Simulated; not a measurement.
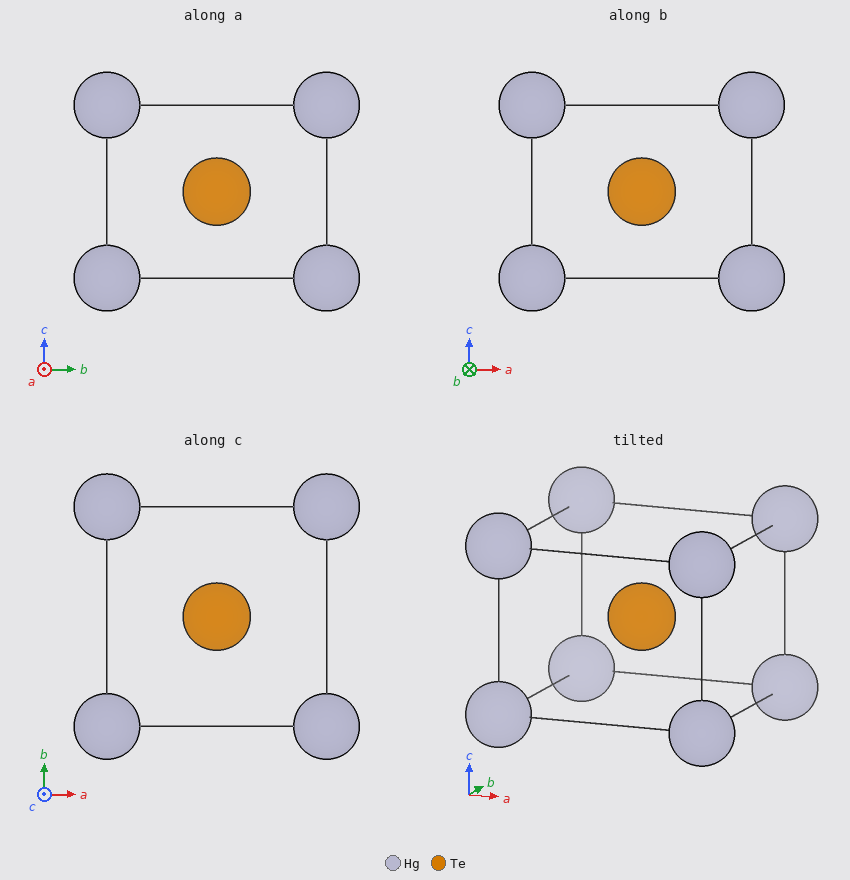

Shown here is a spheres-only view of the crystal, taken along the a axis, along the b axis, along the c axis and slightly off an axis. The edges of the conventional unit cell are marked.

Lattice parameters: a = 4.148 Å, b = 4.148 Å, c = 3.269 Å, α = 90.00°, β = 90.00°, γ = 90.00°. Put a along x and b in the xy plane.

Q: Record the structure as a POSCAR file.

A:
```
Hg Te
1.0
     4.148    0.000    0.000
     0.000    4.148    0.000
     0.000    0.000    3.269
Hg Te
1 1
Direct
  0.0000 0.0000 0.0000
  0.5000 0.5000 0.5000
```

The initial geometry was a textbook structure type filled with these elements (whether it is the usual form wasn't checked). Atoms and cell were optimised with DFT PBE, scalar-relativistic, plane waves, PAW.

Timing: a run of the PBE cell relaxation behind this (2 atoms in its input) took 3.2 min of wall time on one thread of Intel Xeon Platinum 8259CL (Skylake/Cascade Lake), with a peak memory of 0.67 GiB. The host was shared, so the time is rough. The program was a development build.
